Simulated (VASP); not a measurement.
# Geometry relaxation, with input and output: GeSi$_{2}$ (part 4 of 4)

GeSi$_{2}$ (P4/mmm, 6 atoms in the cell); Kohn-Sham DFT of a periodic cell, PBE, VASP PAW PBE potentials, recommended, no spin polarisation (VASP 6.6.1); cutoff 520 eV, 4×4×4 k-mesh, Gaussian smearing of 0.15 eV. The structure was made by a generator; it need not be a known phase.

Geometry of the input (Å; fractional positions):
```
4.9472  0.0000  0.0000
0.0000  4.9472  0.0000
0.0000  0.0000  4.3769
Si 0.6846  0.6846  0.5000
Si 0.3154  0.3154  0.5000
Si 0.3154  0.6846  0.5000
Si 0.6846  0.3154  0.5000
Ge 0.0000  0.0000  0.7409
Ge 0.0000  0.0000  0.2591
```

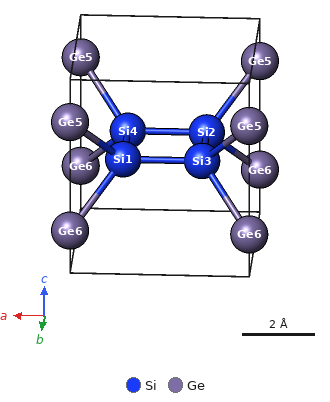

Fig. 1: The geometry at step 11 of the log (ball-and-stick view of the cell of the calculation, seen at an oblique angle; atoms are numbered from 1 in the order of the input).

**Parts of OUTCAR, continued**
```
 k-point     2 :       0.2500    0.0000    0.0000
  band No.  band energies     occupation
      1     -21.0774      2.00000
      2     -21.0368      2.00000
      3     -21.0367      2.00000
      4     -20.9902      2.00000
      5     -20.9902      2.00000
      6     -20.9850      2.00000
      7     -20.9795      2.00000
      8     -20.9745      2.00000
      9     -20.9694      2.00000
     10     -20.9482      2.00000
     11      -8.7974      2.00000
     12      -6.0198      2.00000
     13      -4.1768      2.00000
     14      -3.3618      2.00000
     15      -3.3237      2.00000
     16      -1.5905      2.00000
     17      -0.7099      2.00000
     18      -0.0277      2.00000
     19       0.2227      2.00000
     20       0.8475      2.00000
     21       2.1796      2.00000
     22       3.9828      0.05075
     23       4.3447      0.00000
     24       4.8474      0.00000
     25       5.7333      0.00000
     26       6.0430      0.00000

 k-point     3 :       0.5000    0.0000    0.0000
  band No.  band energies     occupation
      1     -21.0773      2.00000
      2     -21.0369      2.00000
      3     -21.0367      2.00000
      4     -20.9902      2.00000
      5     -20.9902      2.00000
      6     -20.9850      2.00000
      7     -20.9795      2.00000
      8     -20.9744      2.00000
      9     -20.9693      2.00000
     10     -20.9477      2.00000
     11      -8.3357      2.00000
     12      -6.9882      2.00000
     13      -4.0713      2.00000
     14      -3.1091      2.00000
     15      -2.4830      2.00000
     16      -2.1631      2.00000
     17      -1.3089      2.00000
     18      -0.9213      2.00000
     19       0.2443      2.00000
     20       2.4060      2.00000
     21       2.4500      2.00000
     22       4.3294      0.00000
     23       4.8225      0.00000
     24       4.8729      0.00000
     25       5.0143      0.00000
     26       5.9404      0.00000

 k-point     4 :       0.2500    0.2500    0.0000
  band No.  band energies     occupation
      1     -21.0773      2.00000
      2     -21.0368      2.00000
      3     -21.0367      2.00000
      4     -20.9902      2.00000
      5     -20.9902      2.00000
      6     -20.9850      2.00000
      7     -20.9795      2.00000
      8     -20.9744      2.00000
      9     -20.9693      2.00000
     10     -20.9477      2.00000
     11      -8.5419      2.00000
     12      -6.1018      2.00000
     13      -4.7195      2.00000
     14      -4.0896      2.00000
     15      -2.8804      2.00000
     16      -2.0950      2.00000
     17      -0.3900      2.00000
     18       0.8612      2.00000
     19       0.8962      2.00000
     20       1.4577      2.00000
     21       1.5279      2.00000
     22       3.7413      1.25343
     23       4.1822      0.00013
     24       4.9176      0.00000
     25       5.3215      0.00000
     26       5.3375      0.00000

 k-point     5 :       0.5000    0.2500    0.0000
  band No.  band energies     occupation
      1     -21.0774      2.00000
      2     -21.0370      2.00000
      3     -21.0367      2.00000
      4     -20.9902      2.00000
      5     -20.9902      2.00000
      6     -20.9850      2.00000
      7     -20.9795      2.00000
      8     -20.9743      2.00000
      9     -20.9692      2.00000
     10     -20.9484      2.00000
     11      -8.1368      2.00000
     12      -6.6680      2.00000
     13      -4.4704      2.00000
     14      -3.9939      2.00000
     15      -3.9719      2.00000
     16      -2.1370      2.00000
     17       0.5310      2.00000
     18       0.6808      2.00000
     19       0.8854      2.00000
     20       1.6179      2.00000
     21       2.7270      2.00000
     22       3.2894      2.00000
     23       4.6452      0.00000
     24       4.8473      0.00000
     25       5.2356      0.00000
     26       5.8195      0.00000

 [... the levels of 12 k-points are left out ...]

 k-point    18 :       0.5000    0.5000    0.5000
  band No.  band energies     occupation
      1     -21.0516      2.00000
      2     -21.0258      2.00000
      3     -21.0258      2.00000
      4     -21.0019      2.00000
      5     -21.0019      2.00000
      6     -20.9835      2.00000
      7     -20.9811      2.00000
      8     -20.9760      2.00000
      9     -20.9732      2.00000
     10     -20.9703      2.00000
     11      -7.5829      2.00000
     12      -5.9521      2.00000
     13      -5.3806      2.00000
     14      -5.2637      2.00000
     15      -5.2637      2.00000
     16       0.4604      2.00000
     17       0.4604      2.00000
     18       1.8841      2.00000
     19       1.9346      2.00000
     20       2.0785      2.00000
     21       2.6934      2.00000
     22       2.6934      2.00000
     23       3.5995      1.90314
     24       4.7613      0.00000
     25       5.8908      0.00000
     26       6.5521      0.00000

------------------------ aborting loop because EDIFF is reached ----------------------------------------

  FORCE on cell =-STRESS in cart. coord.  units (eV):
  Direction    XX          YY          ZZ          XY          YZ          ZX
  --------------------------------------------------------------------------------------
  -------------------------------------------------------------------------------------
  Total        0.2789823      0.2789823      0.2868619      0.0000000      0.0000000      0.0000000
  in kB        2.8134424      2.8134424      2.8929049      0.0000000      0.0000000      0.0000000
  external PRESSURE =       2.8399299 kB  Pullay stress =       0.0000000 kB

 VOLUME and BASIS-vectors are now :
 -----------------------------------------------------------------------------
  energy-cutoff  :      520.00
  volume of cell :      158.87
      direct lattice vectors                 reciprocal lattice vectors
     5.144025996 -0.000000000  0.000000000     0.194400262  0.000000000 -0.000000000
    -0.000000000  5.144025996  0.000000000    -0.000000000  0.194400262  0.000000000
     0.000000000 -0.000000000  6.004031321    -0.000000000 -0.000000000  0.166554761

 POSITION                                       TOTAL-FORCE (eV/Angst)
 -----------------------------------------------------------------------------------
      3.74615      3.74615      3.00202        -0.043146     -0.043146     -0.000000
      1.39788      1.39788      3.00202         0.043146      0.043146     -0.000000
      1.39788      3.74615      3.00202         0.043146     -0.043146     -0.000000
      3.74615      1.39788      3.00202        -0.043146      0.043146     -0.000000
      0.00000      0.00000      4.64570         0.000000     -0.000000      0.071890
      0.00000      0.00000      1.35833         0.000000     -0.000000     -0.071890
 -----------------------------------------------------------------------------------
    total drift:                               -0.000000     -0.000000      0.000000

  FREE ENERGIE OF THE ION-ELECTRON SYSTEM (eV)
  ---------------------------------------------------
  free  energy   TOTEN  =       -27.8007908934 eV

  energy  without entropy=      -27.7761109195  energy(sigma->0) =      -27.78845091

 reached required accuracy - stopping structural energy minimisation
```

**CONTCAR**
```
Si2Ge
   1.00000000000000
     5.1440259957556886   -0.0000000000000000    0.0000000000000000
    -0.0000000000000000    5.1440259957556886    0.0000000000000000
     0.0000000000000000   -0.0000000000000000    6.0040313206402551
  Si              Ge
     4     2
Direct
     0.7282521127890754    0.7282521127890754    0.5000000000000000
     0.2717478872109245    0.2717478872109245    0.5000000000000000
     0.2717478872109245    0.7282521127890754    0.5000000000000000
     0.7282521127890754    0.2717478872109245    0.5000000000000000
     0.0000000000000000    0.0000000000000000    0.7737633324811646
     0.0000000000000000    0.0000000000000000    0.2262366675188356

  0.00000000E+00  0.00000000E+00  0.00000000E+00
  0.00000000E+00  0.00000000E+00  0.00000000E+00
  0.00000000E+00  0.00000000E+00  0.00000000E+00
  0.00000000E+00  0.00000000E+00  0.00000000E+00
  0.00000000E+00  0.00000000E+00  0.00000000E+00
  0.00000000E+00  0.00000000E+00  0.00000000E+00
```

**Trajectory as extended XYZ (Å, eV, eV/Å), 22 frames, from step=0 to step=21**
```
6
Lattice="4.9472 0.0000 0.0000 0.0000 4.9472 0.0000 0.0000 0.0000 4.3769" Properties=species:S:1:pos:R:3:forces:R:3 step=0 energy=-15.62301
Si    3.3870    3.3870    2.1885   11.3062  11.3062   0.0000
Si    1.5602    1.5602    2.1885  -11.3062 -11.3062   0.0000
Si    1.5602    3.3870    2.1885  -11.3062  11.3062   0.0000
Si    3.3870    1.5602    2.1885   11.3062 -11.3062   0.0000
Ge    0.0000    0.0000    3.2427    0.0000   0.0000   6.5790
Ge    0.0000    0.0000    1.1342    0.0000   0.0000  -6.5790
6
Lattice="6.9048 0.0000 0.0000 0.0000 6.9048 -0.0000 0.0000 -0.0000 5.3315" Properties=species:S:1:pos:R:3:forces:R:3 step=1 energy=-23.48480
Si    5.4886    5.4886    2.6657    0.7525   0.7525   0.0000
Si    1.4163    1.4163    2.6657   -0.7525  -0.7525   0.0000
Si    1.4163    5.4886    2.6657   -0.7525   0.7525   0.0000
Si    5.4886    1.4163    2.6657    0.7525  -0.7525   0.0000
Ge    6.9048    6.9048    4.3365    0.0000   0.0000  -9.5379
Ge    6.9048    6.9048    0.9949    0.0000   0.0000   9.5379
6
Lattice="6.7762 0.0000 0.0000 0.0000 6.7762 -0.0000 0.0000 -0.0000 5.2687" Properties=species:S:1:pos:R:3:forces:R:3 step=2 energy=-23.84968
Si    5.3511    5.3511    2.6344    0.7209   0.7209   0.0000
Si    1.4251    1.4251    2.6344   -0.7209  -0.7209   0.0000
Si    1.4251    5.3511    2.6344   -0.7209   0.7209   0.0000
Si    5.3511    1.4251    2.6344    0.7209  -0.7209   0.0000
Ge    0.0000    0.0000    4.2649    0.0000   0.0000  -8.6661
Ge    0.0000    0.0000    1.0038    0.0000   0.0000   8.6661
6
Lattice="6.6954 0.0000 0.0000 0.0000 6.6954 -0.0000 0.0000 -0.0000 5.2293" Properties=species:S:1:pos:R:3:forces:R:3 step=3 energy=-24.00749
Si    5.2651    5.2651    2.6147    0.7020   0.7020   0.0000
Si    1.4303    1.4303    2.6147   -0.7020  -0.7020   0.0000
Si    1.4303    5.2651    2.6147   -0.7020   0.7020   0.0000
Si    5.2651    1.4303    2.6147    0.7020  -0.7020   0.0000
Ge    0.0000    0.0000    4.2200    0.0000   0.0000  -8.1399
Ge    0.0000    0.0000    1.0093    0.0000   0.0000   8.1399
6
Lattice="5.8213 0.0000 0.0000 0.0000 5.8213 -0.0000 0.0000 -0.0000 4.8031" Properties=species:S:1:pos:R:3:forces:R:3 step=4 energy=-25.28167
Si    4.3660    4.3660    2.4016   -0.5043  -0.5043   0.0000
Si    1.4553    1.4553    2.4016    0.5043   0.5043   0.0000
Si    1.4553    4.3660    2.4016    0.5043  -0.5043   0.0000
Si    4.3660    1.4553    2.4016   -0.5043   0.5043   0.0000
Ge    0.0000    0.0000    3.7459    0.0000   0.0000  -2.7535
Ge    0.0000    0.0000    1.0572    0.0000   0.0000   2.7535
6
Lattice="5.3843 0.0000 0.0000 0.0000 5.3843 -0.0000 0.0000 -0.0000 4.5900" Properties=species:S:1:pos:R:3:forces:R:3 step=5 energy=-25.49254
Si    3.9256    3.9256    2.2950   -1.2386  -1.2386   0.0000
Si    1.4587    1.4587    2.2950    1.2386   1.2386   0.0000
Si    1.4587    3.9256    2.2950    1.2386  -1.2386   0.0000
Si    3.9256    1.4587    2.2950   -1.2386   1.2386   0.0000
Ge    0.0000    0.0000    3.5120    0.0000   0.0000   0.3499
Ge    0.0000    0.0000    1.0780    0.0000   0.0000  -0.3499
6
Lattice="5.5888 0.0000 0.0000 0.0000 5.5888 -0.0000 0.0000 -0.0000 4.6898" Properties=species:S:1:pos:R:3:forces:R:3 step=6 energy=-25.49934
Si    4.1339    4.1339    2.3449   -0.9427  -0.9427   0.0000
Si    1.4549    1.4549    2.3449    0.9427   0.9427   0.0000
Si    1.4549    4.1339    2.3449    0.9427  -0.9427   0.0000
Si    4.1339    1.4549    2.3449   -0.9427   0.9427   0.0000
Ge    0.0000    0.0000    3.6222    0.0000   0.0000  -1.3967
Ge    0.0000    0.0000    1.0676    0.0000   0.0000   1.3967
6
Lattice="5.5356 0.0000 0.0000 0.0000 5.5356 -0.0000 0.0000 -0.0000 4.6638" Properties=species:S:1:pos:R:3:forces:R:3 step=7 energy=-25.52902
Si    4.0798    4.0798    2.3319   -1.0876  -1.0876   0.0000
Si    1.4558    1.4558    2.3319    1.0876   1.0876   0.0000
Si    1.4558    4.0798    2.3319    1.0876  -1.0876   0.0000
Si    4.0798    1.4558    2.3319   -1.0876   1.0876   0.0000
Ge    0.0000    0.0000    3.5935    0.0000   0.0000  -0.8891
Ge    0.0000    0.0000    1.0703    0.0000   0.0000   0.8891
6
Lattice="5.6391 0.0000 0.0000 -0.0000 5.6391 -0.0000 0.0000 -0.0000 5.3355" Properties=species:S:1:pos:R:3:forces:R:3 step=8 energy=-26.86123
Si    4.1305    4.1305    2.6678   -0.4876  -0.4876   0.0000
Si    1.5086    1.5086    2.6678    0.4876   0.4876   0.0000
Si    1.5086    4.1305    2.6678    0.4876  -0.4876   0.0000
Si    4.1305    1.5086    2.6678   -0.4876   0.4876   0.0000
Ge    0.0000    0.0000    4.0822    0.0000   0.0000   0.7911
Ge    0.0000    0.0000    1.2533    0.0000   0.0000  -0.7911
6
Lattice="5.6455 0.0000 0.0000 -0.0000 5.6455 -0.0000 0.0000 -0.0000 5.3767" Properties=species:S:1:pos:R:3:forces:R:3 step=9 energy=-26.86711
Si    4.1336    4.1336    2.6884   -0.4848  -0.4848   0.0000
Si    1.5119    1.5119    2.6884    0.4848   0.4848   0.0000
Si    1.5119    4.1336    2.6884    0.4848  -0.4848   0.0000
Si    4.1336    1.5119    2.6884   -0.4848   0.4848   0.0000
Ge    0.0000    0.0000    4.1122    0.0000   0.0000   0.7794
Ge    0.0000    0.0000    1.2646    0.0000   0.0000  -0.7794
6
Lattice="5.4258 0.0000 0.0000 -0.0000 5.4258 -0.0000 0.0000 -0.0000 5.5203" Properties=species:S:1:pos:R:3:forces:R:3 step=10 energy=-27.37673
Si    3.9506    3.9506    2.7601   -0.5045  -0.5045   0.0000
Si    1.4752    1.4752    2.7601    0.5045   0.5045   0.0000
Si    1.4752    3.9506    2.7601    0.5045  -0.5045   0.0000
Si    3.9506    1.4752    2.7601   -0.5045   0.5045   0.0000
Ge    0.0000    0.0000    4.2529    0.0000   0.0000   0.3076
Ge    0.0000    0.0000    1.2674    0.0000   0.0000  -0.3076
6
Lattice="5.0132 0.0000 0.0000 -0.0000 5.0132 -0.0000 0.0000 -0.0000 5.7899" Properties=species:S:1:pos:R:3:forces:R:3 step=11 energy=-27.37170
Si    3.6103    3.6103    2.8950    1.4122   1.4122   0.0000
Si    1.4029    1.4029    2.8950   -1.4122  -1.4122   0.0000
Si    1.4029    3.6103    2.8950   -1.4122   1.4122   0.0000
Si    3.6103    1.4029    2.8950    1.4122  -1.4122   0.0000
Ge    0.0000    0.0000    4.5199    0.0000   0.0000  -0.3949
Ge    0.0000    0.0000    1.2701    0.0000   0.0000   0.3949
6
Lattice="5.2770 0.0000 0.0000 -0.0000 5.2770 -0.0000 0.0000 -0.0000 5.6175" Properties=species:S:1:pos:R:3:forces:R:3 step=12 energy=-27.62437
Si    3.8293    3.8293    2.8088   -0.1326  -0.1326   0.0000
Si    1.4477    1.4477    2.8088    0.1326   0.1326   0.0000
Si    1.4477    3.8293    2.8088    0.1326  -0.1326   0.0000
Si    3.8293    1.4477    2.8088   -0.1326   0.1326   0.0000
Ge    0.0000    0.0000    4.3502    0.0000   0.0000   0.1271
Ge    0.0000    0.0000    1.2673    0.0000   0.0000  -0.1271
6
Lattice="5.1451 0.0000 0.0000 -0.0000 5.1451 -0.0000 0.0000 -0.0000 5.7037" Properties=species:S:1:pos:R:3:forces:R:3 step=13 energy=-27.65884
Si    3.7202    3.7202    2.8519    0.4787   0.4787   0.0000
Si    1.4249    1.4249    2.8519   -0.4787  -0.4787   0.0000
Si    1.4249    3.7202    2.8519   -0.4787   0.4787   0.0000
Si    3.7202    1.4249    2.8519    0.4787  -0.4787   0.0000
Ge    0.0000    0.0000    4.4353    0.0000   0.0000  -0.2521
Ge    0.0000    0.0000    1.2684    0.0000   0.0000   0.2521
6
Lattice="5.1936 0.0000 0.0000 -0.0000 5.1936 -0.0000 0.0000 -0.0000 5.6720" Properties=species:S:1:pos:R:3:forces:R:3 step=14 energy=-27.68041
Si    3.7604    3.7604    2.8360    0.2205   0.2205   0.0000
Si    1.4332    1.4332    2.8360   -0.2205  -0.2205   0.0000
Si    1.4332    3.7604    2.8360   -0.2205   0.2205   0.0000
Si    3.7604    1.4332    2.8360    0.2205  -0.2205   0.0000
Ge    0.0000    0.0000    4.4041    0.0000   0.0000  -0.0707
Ge    0.0000    0.0000    1.2680    0.0000   0.0000   0.0707
6
Lattice="5.1517 -0.0000 0.0000 -0.0000 5.1517 -0.0000 0.0000 -0.0000 5.9192" Properties=species:S:1:pos:R:3:forces:R:3 step=15 energy=-27.76349
Si    3.7328    3.7328    2.9596    0.3877   0.3877   0.0000
Si    1.4189    1.4189    2.9596   -0.3877  -0.3877   0.0000
Si    1.4189    3.7328    2.9596   -0.3877   0.3877   0.0000
Si    3.7328    1.4189    2.9596    0.3877  -0.3877   0.0000
Ge    0.0000    0.0000    4.6037    0.0000   0.0000  -0.4056
Ge    0.0000    0.0000    1.3155    0.0000   0.0000   0.4056
6
Lattice="5.1469 -0.0000 0.0000 -0.0000 5.1469 -0.0000 0.0000 -0.0000 5.9475" Properties=species:S:1:pos:R:3:forces:R:3 step=16 energy=-27.76414
Si    3.7296    3.7296    2.9738    0.4043   0.4043   0.0000
Si    1.4172    1.4172    2.9738   -0.4043  -0.4043   0.0000
Si    1.4172    3.7296    2.9738   -0.4043   0.4043   0.0000
Si    3.7296    1.4172    2.9738    0.4043  -0.4043   0.0000
Ge    0.0000    0.0000    4.6266    0.0000   0.0000  -0.4383
Ge    0.0000    0.0000    1.3210    0.0000   0.0000   0.4383
6
Lattice="5.1602 -0.0000 0.0000 -0.0000 5.1602 0.0000 0.0000 -0.0000 6.0206" Properties=species:S:1:pos:R:3:forces:R:3 step=17 energy=-27.79847
Si    3.7612    3.7612    3.0103   -0.1156  -0.1156   0.0000
Si    1.3990    1.3990    3.0103    0.1156   0.1156   0.0000
Si    1.3990    3.7612    3.0103    0.1156  -0.1156   0.0000
Si    3.7612    1.3990    3.0103   -0.1156   0.1156   0.0000
Ge    0.0000    0.0000    4.6624    0.0000   0.0000  -0.0191
Ge    0.0000    0.0000    1.3581    0.0000   0.0000   0.0191
6
Lattice="5.1578 -0.0000 0.0000 -0.0000 5.1578 0.0000 0.0000 -0.0000 6.0076" Properties=species:S:1:pos:R:3:forces:R:3 step=18 energy=-27.80053
Si    3.7556    3.7556    3.0038   -0.0271  -0.0271   0.0000
Si    1.4022    1.4022    3.0038    0.0271   0.0271   0.0000
Si    1.4022    3.7556    3.0038    0.0271  -0.0271   0.0000
Si    3.7556    1.4022    3.0038   -0.0271   0.0271   0.0000
Ge    0.0000    0.0000    4.6561    0.0000   0.0000  -0.1275
Ge    0.0000    0.0000    1.3516    0.0000   0.0000   0.1275
6
Lattice="5.1583 -0.0000 0.0000 -0.0000 5.1583 0.0000 0.0000 -0.0000 6.0103" Properties=species:S:1:pos:R:3:forces:R:3 step=19 energy=-27.80039
Si    3.7568    3.7568    3.0052   -0.0475  -0.0475   0.0000
Si    1.4015    1.4015    3.0052    0.0475   0.0475   0.0000
Si    1.4015    3.7568    3.0052    0.0475  -0.0475   0.0000
Si    3.7568    1.4015    3.0052   -0.0475   0.0475   0.0000
Ge    0.0000    0.0000    4.6574    0.0000   0.0000  -0.0907
Ge    0.0000    0.0000    1.3529    0.0000   0.0000   0.0907
6
Lattice="5.1581 -0.0000 0.0000 -0.0000 5.1581 0.0000 0.0000 -0.0000 6.0088" Properties=species:S:1:pos:R:3:forces:R:3 step=20 energy=-27.80051
Si    3.7562    3.7562    3.0044   -0.0362  -0.0362   0.0000
Si    1.4019    1.4019    3.0044    0.0362   0.0362   0.0000
Si    1.4019    3.7562    3.0044    0.0362  -0.0362   0.0000
Si    3.7562    1.4019    3.0044   -0.0362   0.0362   0.0000
Ge    0.0000    0.0000    4.6567    0.0000   0.0000  -0.1056
Ge    0.0000    0.0000    1.3522    0.0000   0.0000   0.1056
6
Lattice="5.1440 -0.0000 0.0000 -0.0000 5.1440 0.0000 0.0000 -0.0000 6.0040" Properties=species:S:1:pos:R:3:forces:R:3 step=21 energy=-27.80079
Si    3.7461    3.7461    3.0020   -0.0431  -0.0431   0.0000
Si    1.3979    1.3979    3.0020    0.0431   0.0431   0.0000
Si    1.3979    3.7461    3.0020    0.0431  -0.0431   0.0000
Si    3.7461    1.3979    3.0020   -0.0431   0.0431   0.0000
Ge    0.0000    0.0000    4.6457    0.0000   0.0000   0.0719
Ge    0.0000    0.0000    1.3583    0.0000   0.0000  -0.0719
```

**Results in brief**

| quantity | value |
| --- | --- |
| outcome | converged |
| space group (tolerance 0.01 Å) | P4/mmm (123) |
| electrons treated | 44 |
| free energy | −27.8008 eV |
| gap on the k-point mesh | none (metallic) |
| pressure | 0.28 GPa |
| final volume | 158.87 Å³ |
| largest force (length of the vector) at the end | 0.072 eV/Å |
| final cell | a = 5.144 Å, b = 5.144 Å, c = 6.004 Å, α = 90.00°, β = 90.00°, γ = 90.00° |
| hardware | 1 thread of Intel Xeon (Emerald Rapids), 450 GiB of memory available, shared host |
| wall time | 4.3 min |
| peak memory | 0.18 GiB |

**Notes**

The volume changed by more than 5 % on the plane waves of the start, so the result carries a basis error; a second relaxation from the end is advised.
